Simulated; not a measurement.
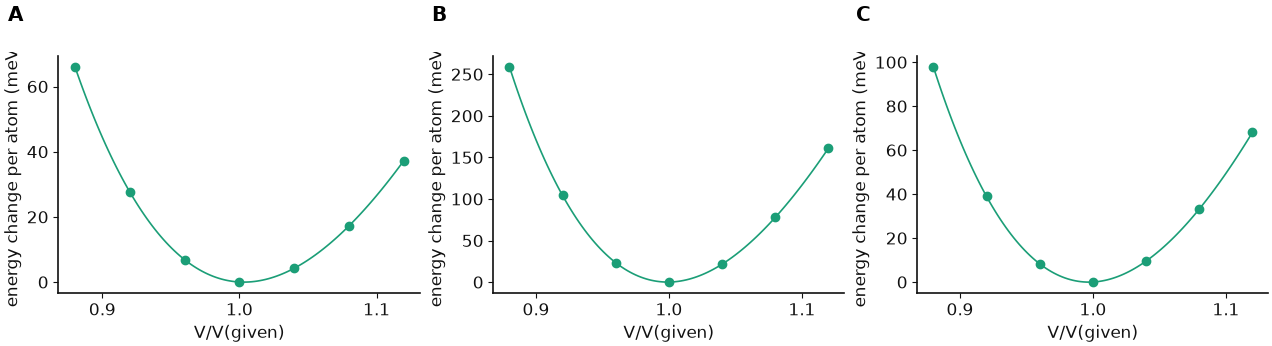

Each panel shows the energy change per atom against V/V(given) for one of these solids: Ga, P6_3/mmc (No. 194), 17.3 Å³/atom; Pt, P6_3/mmc (No. 194), 14.9 Å³/atom; Te, P6/mmm (No. 191), 27.1 Å³/atom.

Computed with an electronic-structure code: plane-wave DFT, scalar-relativistic PAW made under PBE with cores redone for the functional, no dispersion; the given relaxed cell is scaled uniformly, energy at zero smearing counts from the unscaled cell, pressure at the given Fermi-Dirac smearing is positive in compression. Level: LDA, no spin polarisation.

Match the panels to the solids.

A is Ga (energy change per atom from 0.00 meV to 66.09 meV, V0 17.32 Å³/atom, B0 63 GPa); B is Pt (energy change per atom from 0 meV to 259 meV, V0 14.85 Å³/atom, B0 301 GPa); C is Te (energy change per atom from 0.00 meV to 97.83 meV, V0 26.98 Å³/atom, B0 66.4 GPa).

Timing: 21 timed runs behind this (inputs of 2 to 3 atoms) took 1.7 to 6 s of wall time each (median 2.9 s), on 2 threads of Intel Xeon Platinum 8375C (Ice Lake), where recorded. Some hosts were shared, and the program was a development build.
